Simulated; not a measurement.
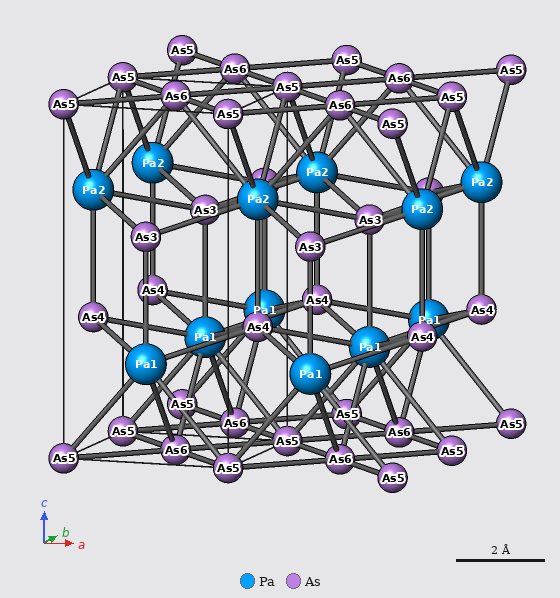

Reference structure: solid PaAs₂ (built on the UAs2 type). A ball-and-stick model of the cell of the calculation, repeated 2 × 2 × 1 with one cell outlined, seen slightly off an axis.

Computed with DFT PBE+U, scalar-relativistic, plane waves, PAW. Set-up: plane-wave cutoff 420 eV; k-point mesh 6 × 6 × 4; occupations gaussian; smearing width 0.05 eV; U Pa 2.0 eV; collinear spin.

Change: The cell is strained by +0.7 % roughly along [3 −1 0], −0.5 % roughly along [0 2 −1], −1.0 % along [1 2 1] (volume −0.8 %) and atoms are displaced by up to 0.37 Å (root mean square over those that move 0.25 Å) relative to the cell: As5 0.37 Å along [−3 −2 1], Pa2 0.17 Å along [2 3 −1]. No relaxation follows.

Input
```yaml
crystal:
  lattice:
    - [4.0303282933, -0.0188982167, -0.0101859705]
    - [-0.0188982167, 3.9903263666, -0.0071339138]
    - [-0.0209135647, -0.0146471628, 8.1840370726]
  atoms:
    - { symbol: Pa, position: [0.486351201, -0.0009439428, 0.2758644011], spin: 0.05 }
    - { symbol: Pa, position: [0.0227743883, 0.5286530185, 0.710798279], spin: 0.05 }
    - { symbol: As, position: [0.4822325659, -0.032705264, 0.6315939538] }
    - { symbol: As, position: [0.0578350483, 0.5500609211, 0.3855587132] }
    - { symbol: As, position: [-0.0673752507, -0.0448202689, 0.0221048579] }
    - { symbol: As, position: [0.5181820472, 0.4997555361, -0.025920205] }
basis:
  ecutwfc: 420
  ecutrho_ratio: 4
kpoints:
  mp_grid: { grid: [6, 6, 4] }
hamiltonian:
  xc: pbe
  hubbard:
    sites:
      - { species: Pa, l: f, u_eff: 2.0, starting_ns: start.occupation_matrices }
    ns_hold: { iters: 6 }
scf:
  occupations: { method: gaussian, width: 0.05 }
  lower_state_search: "off"
output:
  forces: true
  stress: true
  eigenvalues: true
  populations: true
  hubbard: { sites: [{ species: Pa, l: f }] }
magnetization:
  spin_polarized: true
```

Command:
```bash
dft run input.yaml --threads 4 --pin off --max-ram 8192MiB --backend cpu --events-out ev --progress --plain --runs-dir out
```

Q: What does the calculation give for the changed structure?

A: Energy change: +271 meV per atom. The pressure goes from 0.0 to 6.8 GPa. The principal stresses (compression positive) are 13.5 GPa along [3 2 −1], 4.9 GPa along [1 3 2], 2.0 GPa roughly along [3 −3 1]. The largest force is 3.2 eV/Å, on As4, along [−2 −2 −1]. The forces mostly point back along the displacements (cosine −0.87). Near-neighbour distances before and after: As–Pa 3.054 → 2.760 to 3.449 Å, As–As 2.837 → 2.486 to 3.220 Å, As–Pa 2.915 → 2.621 to 3.289 Å, As–Pa 2.963 → 2.668 to 2.915 Å. The space group (tolerance 0.01 Å) goes from P4/nmm (No. 129) to P1 (No. 1).

Drawn alike, the variant:

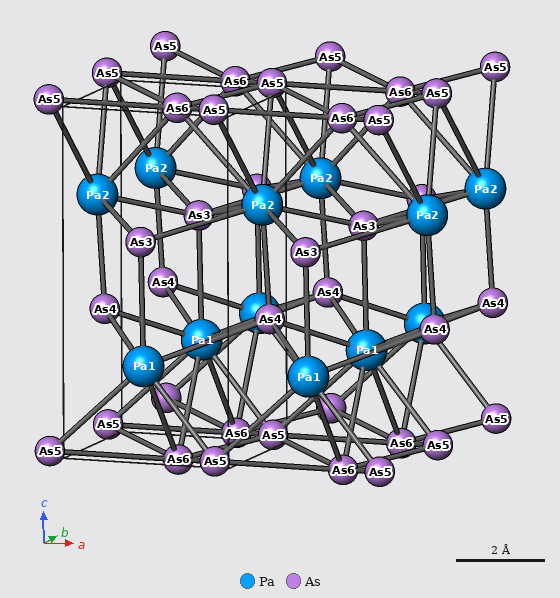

Wall time of the runs with 6 atoms in the input: PBE+U fixed-volume relaxation, 30 s; PBE+U single point, 48 s. They ran on 4 threads of Intel Xeon 6975P-C (Granite Rapids). Each time covers all that its run computed. The hosts were shared with other jobs. The program was a development build.
